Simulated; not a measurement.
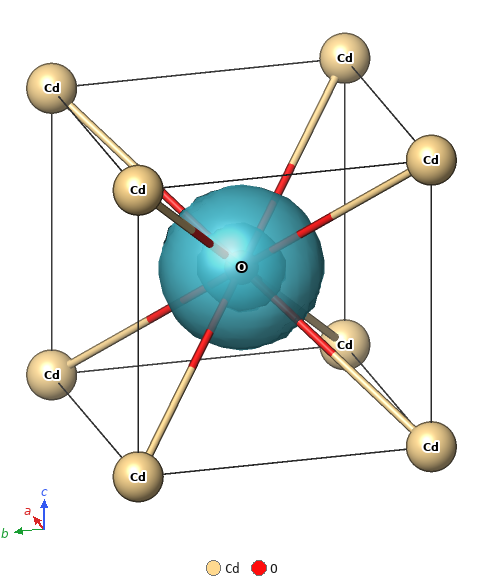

The picture shows: CdO. Isosurface of the electron localisation function at 0.75 (cyan), seen at an oblique angle. Only the valence region is drawn (cores and ρ < 0.01 e/Å³ removed). Sticks mark near contacts.

Space group Pm-3m; computed pressure about 6 GPa in this cell.

All numbers below come from DFT, PBE, PAW with the program's default frozen-core files, scalar-relativistic.

In a PAW calculation such maps are meaningful between the atoms, not at the nuclei.

Input file:

```
crystal:
  lattice:
    - [2.8929001668, 0.0, 0.0]
    - [0.0, 2.8929001668, 0.0]
    - [0.0, 0.0, 2.8929001668]
  atoms:
    - { symbol: Cd, position: [0.0, 0.0, 0.0] }
    - { symbol: O, position: [0.5, 0.5, 0.5] }
kpoints:
  mp_grid: { grid: [13, 13, 13] }
scf:
  occupations: { method: fermi_dirac, width: 0.03 }
hamiltonian:
  xc: pbe
  pseudopotentials: { kind: paw }
output:
  forces: true
  stress: true
  eigenvalues: true
  efg: { contact_densities: true }
  write_density: true
  write_potential: true
  elf: true
  volumetric_format: npy
```

Run with:

```sh
dft run input.yaml --threads 1 --pin off --max-ram 2048MiB --backend cpu --events-out ev --progress --plain --runs-dir out
```

Below, planes, directions and counts refer to the conventional cell (a = 2.89 Å, b = 2.89 Å, c = 2.89 Å, α = 90.00°, β = 90.00°, γ = 90.00°).

Question: Describe the localisation domains.

Answer: The ELF exceeds this value in one region wrapped around O (its valence shell), counted in one cell of 2 atoms. Regions shared between cells count once.

Values along the shortest contacts:
Cd–O (2.51 Å): the ELF is about 0.10 at the midpoint; no shared electron pair shows on this line.

Run time: the run behind this (2 atoms in its input) took 2.9 s on one thread of Arm Neoverse V2, with a peak memory of 0.33 GiB. The host was shared, and the program was a development build.
